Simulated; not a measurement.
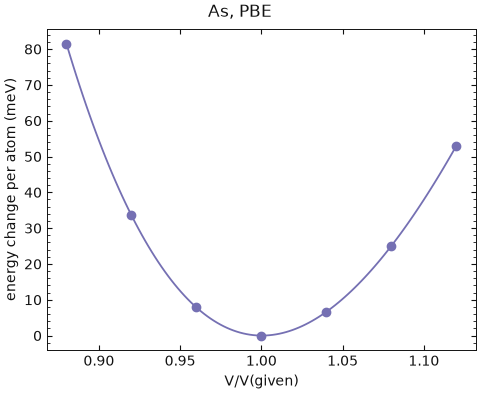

The plot gives the computed energy change per atom against V/V(given) for As, space group Cmce (No. 64).

The given structure:
```
CELL_PARAMETERS angstrom
1.85273 -5.70626 0.00000
1.85273 5.70626 0.00000
0.00000 0.00000 4.66911
ATOMIC_POSITIONS crystal
As 0.10599 0.89401 0.93128
As 0.60599 0.39401 0.56872
As 0.89401 0.10599 0.06872
As 0.39401 0.60599 0.43128
```

Calculation: plane-wave DFT, scalar-relativistic PAW made under PBE with cores redone for the functional, no dispersion; the given relaxed cell is scaled uniformly, energy at zero smearing counts from the unscaled cell, pressure at the given Fermi-Dirac smearing is positive in compression. Level: PBE, no spin polarisation.

```tsv
setting	value
wave cutoff	420 eV
smearing width	0.1 eV
k mesh	10×10×8
```

V(given) is 24.68 Å³/atom.

From this curve and the settings, what does the calculation give for the pressure at the same points?

The pressure falls from 9.82 GPa at V/V(given) 0.88 to −5.21 GPa at 1.12, and changes sign near 1.00.

```csv
V/V(given),pressure (GPa)
0.88,9.82
0.92,5.83
0.96,2.61
1.00,0.01
1.04,-2.11
1.08,-3.82
1.12,-5.21
```

Caveats: bonds stretch with the cell, so the curve is stiffer than the relaxed crystal.

Time and hardware: 7 timed runs behind this (PBE equation of state; inputs of 4 atoms) took 30 to 44 s of wall time each (median 34 s), on one thread of Intel Xeon Platinum 8259CL (Skylake/Cascade Lake). Launch command: `dft run input.yaml --threads 1 --pin off --max-ram 3584MiB --backend cpu --events-out ev --progress --plain --runs-dir out`. The hosts were shared, and the program was a development build.
